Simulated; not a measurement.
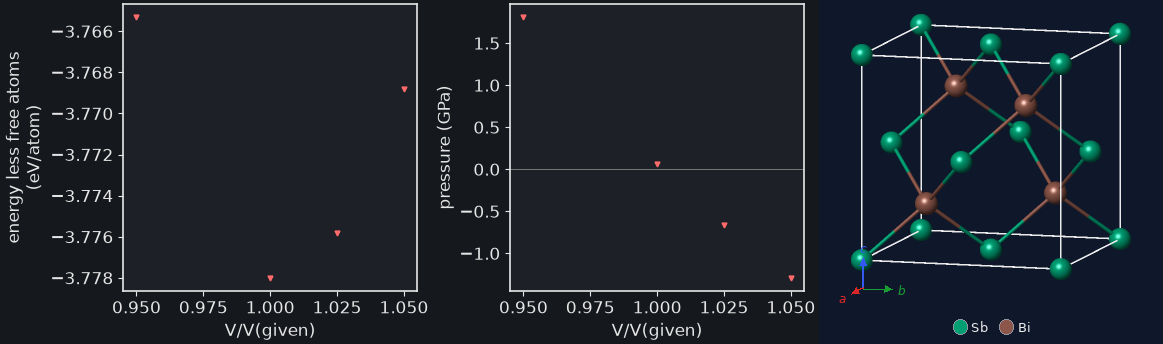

The figure shows the energy less free atoms and pressure against V/V(given) for BiSb, space group F-43m (No. 216) (cell built by us, not taken from a database). The conventional cell is drawn beside the plot.

Starting cell:
```
Sb Bi
1.0
     0.00000    3.56915    3.56915
     3.56915    0.00000    3.56915
     3.56915    3.56915    0.00000
Sb Bi
1 1
Direct
  0.00000 0.00000 0.00000
  0.25000 0.25000 0.25000
```

How it was computed, with an electronic-structure code: periodic Kohn-Sham DFT of a crystal at fixed atoms, scaled to the stated factor times the given cell; pressure positive in compression, energy less spherical unpolarised free atoms. Level: PBE, no spin-orbit coupling.

```csv
setting,value
method,all-electron LAPW
relativity,scalar
k mesh,10×10×10
occupations,Fermi–Dirac
smearing width,0.08 eV
basis error target,1 (meV/atom)
nucleus,Gaussian
```

V(given) is 45.47 Å³/atom.

The point at V/V(given) 0.975 is left out of the plot. What does the calculation give there?

| V/V(given) | energy less free atoms (eV/atom) | pressure (GPa) |
| --- | --- | --- |
| 0.975 | −3.7748 | 0.878 |

Limits of the calculation: no spin-orbit coupling on heavy atoms.

Run times: 5 timed runs behind this (inputs of 2 atoms) took 37 to 50 s of wall time each (median 40 s), on one thread (processor not recorded). The program was a development build.
